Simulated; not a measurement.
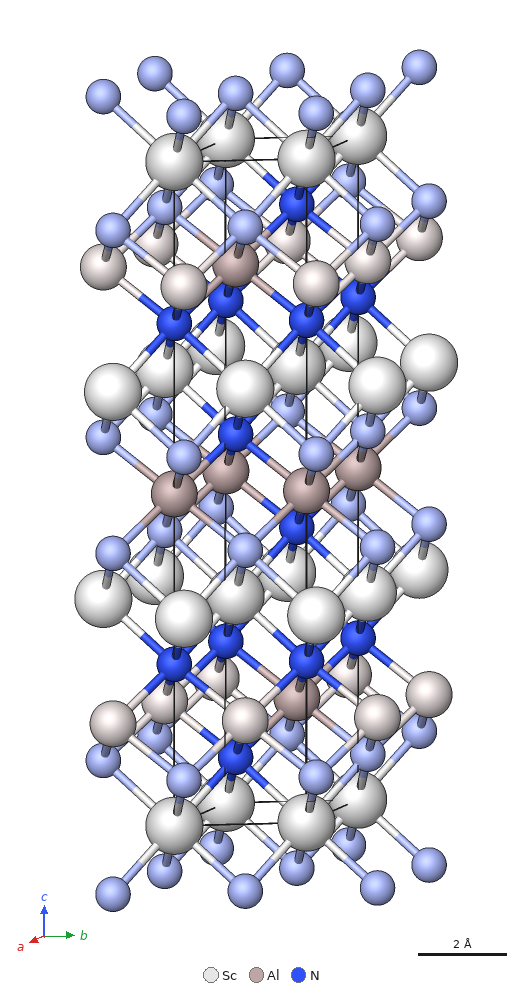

We look at a ball-and-stick model of the crystal slightly off an axis. The lines enclose the conventional unit cell; boundary atoms appear with their images. Every bond is drawn to its end, so some atoms lie outside the box, in fainter colours.

ScAlN$_{2}$, α-NaFeO₂ type, space group R-3m (No. 166), a = 3.037 Å, b = 3.037 Å, c = 15.396 Å, α = 90.00°, β = 90.00°, γ = 120.00°. The model was built from a structure type filled with these elements by a generator (whether the compound takes this form wasn't checked). The cell was then strained or its atoms displaced on purpose. The program was used for an electronic-structure calculation on it.

This one geometry was computed with an electronic-structure code (DFT, plane waves, PAW) at three levels of theory: PBE, HSE06 and r2SCAN. It was relaxed with r2SCAN and then strained.

Which level gives the highest pressure at this volume, and what does that say about its equilibrium volume?

Answer. Highest: PBE (-5.6 GPa), which points to the largest equilibrium volume. Lowest, with the smallest volume: HSE06 (-11.0 GPa). Levels within 0.5 GPa of each other can't be told apart.

How does the band gap change with the level of theory?

Answer. PBE: a gap of 0.86 eV, indirect; r2SCAN: a gap of 1.26 eV, indirect; HSE06: a gap of 1.99 eV, indirect.

Collect the results in a table.

Answer.
| level | cutoff (eV) | k-mesh of the run's cell | gap (eV) | pressure (GPa) |
| --- | --- | --- | --- | --- |
| PBE | 420 | 10×10×10 | 0.86 | -5.6 |
| HSE06 | 420 | 6×6×6 | 1.99 | -11.0 |
| r2SCAN | 500 | 10×10×10 | 1.26 | -9.5 |

Gaps are taken on the k-mesh or band path of each run.

Wall time of the runs with 4 atoms in the input: PBE single point, 2.4 s; r2SCAN single point, 5.9 s; HSE06 single point, 1.7 min. They ran on 4 threads of Arm Neoverse N1. Launch command: `dft run input.yaml --threads 4 --pin off --max-ram 3686MiB --backend cpu --events-out ev --progress --plain --runs-dir out`. The times give a sense of scale, and aren't a controlled comparison. The hosts were shared, so the times are rough. The program was a development build.
